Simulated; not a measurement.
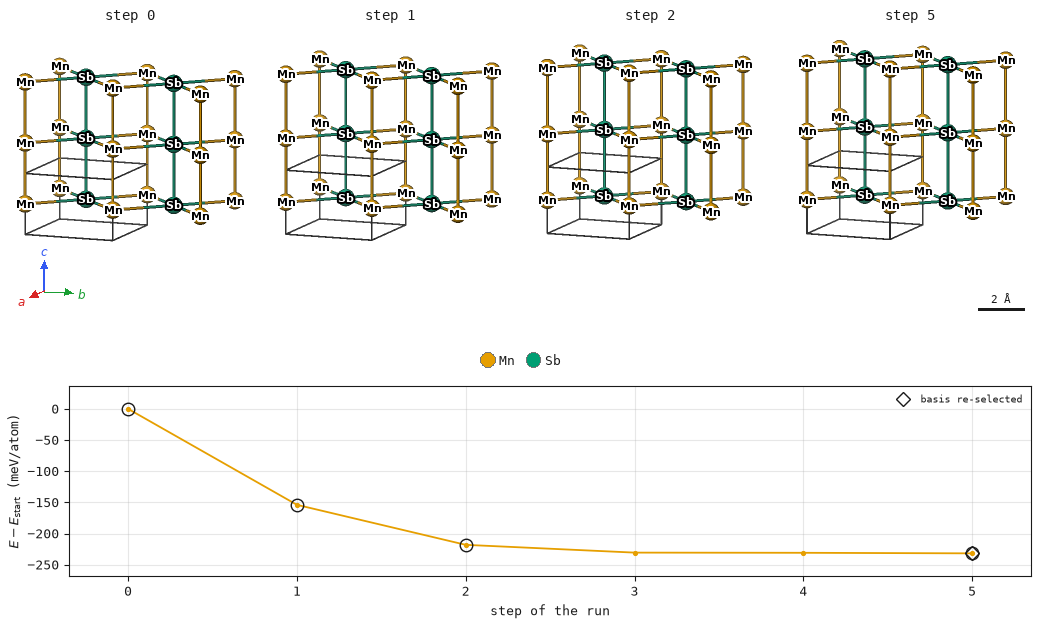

Frames of a relaxation of crystalline MnSb (a generated structure, set up in P4/mmm) (coarse preliminary run), marked on the history of the run. The picture is a ball-and-stick view of the cell of the calculation, repeated 1 × 2 × 3 with one cell outlined, seen slightly off an axis.

Computed with an electronic-structure code, DFT PBE, scalar-relativistic, plane waves, PAW.

Input file:
```yaml
crystal:
  lattice:
    - [4.11135573, 0.0, 0.0]
    - [0.0, 4.11135573, 0.0]
    - [0.0, 0.0, 2.70698905]
  atoms:
    - { symbol: Mn, position: [0.0, 0.0, 0.5], spin: 4.0 }
    - { symbol: Sb, position: [0.5, 0.5, 0.5] }
basis:
  ecutwfc: 420
kpoints:
  mp_grid: { grid: [4, 4, 6] }
hamiltonian:
  xc: pbe
scf:
  occupations: { method: gaussian, width: 0.1 }
  lower_state_search: "off"
output:
  forces: true
  stress: true
  eigenvalues: true
  populations: true
magnetization:
  spin_polarized: true
relax:
  adjacent_minimum: "off"
  f_tol: 0.04
  max_steps: 70
  cell: { stress_tol: 0.4 }
```

Run as
```bash
dft run input.yaml --threads 1 --pin off --max-ram 2048MiB --backend cpu --events-out ev --progress --plain --runs-dir out
```

Describe the path.

Answer. No atom moves by more than 0.005 Å relative to the cell. The drawn cell changes as follows: a = b 4.111 → 3.897 Å (−5.2 %), c 2.707 → 3.023 Å (+11.7 %); the volume changes by +0.3 %. Some distances before and after: Sb2–Sb2 2.707 → 3.023 Å, Mn1–Mn1 2.707 → 3.023 Å, Mn1–Sb2 2.907 → 2.756 Å. The space group stays P4/mmm (No. 123). After 4 accepted moves (5 points after the start) the energy has fallen by 232 meV per atom. All forces vanish by symmetry, so only the cell relaxes. The pressure goes from 3.12 to 0.10 GPa. At 1 point the geometry stayed and the basis and grid were re-selected for the new cell (energy shift of 0.9 meV per atom at most each time). Cost: 18 s on 1 thread of Intel(R) Xeon(R) Platinum 8375C CPU @ 2.90GHz (Ice Lake), on a shared host, peak memory 0.4 GiB. From step 0 to 1: volume +1.2 %, energy −154 meV per atom. From step 1 to 2: volume −6.3 %, energy −64.2 meV per atom. From step 2 to 5: volume +5.8 %, energy −13.7 meV per atom.

Limits of the set-up: the k-point mesh is coarse for a cell with partly filled bands.
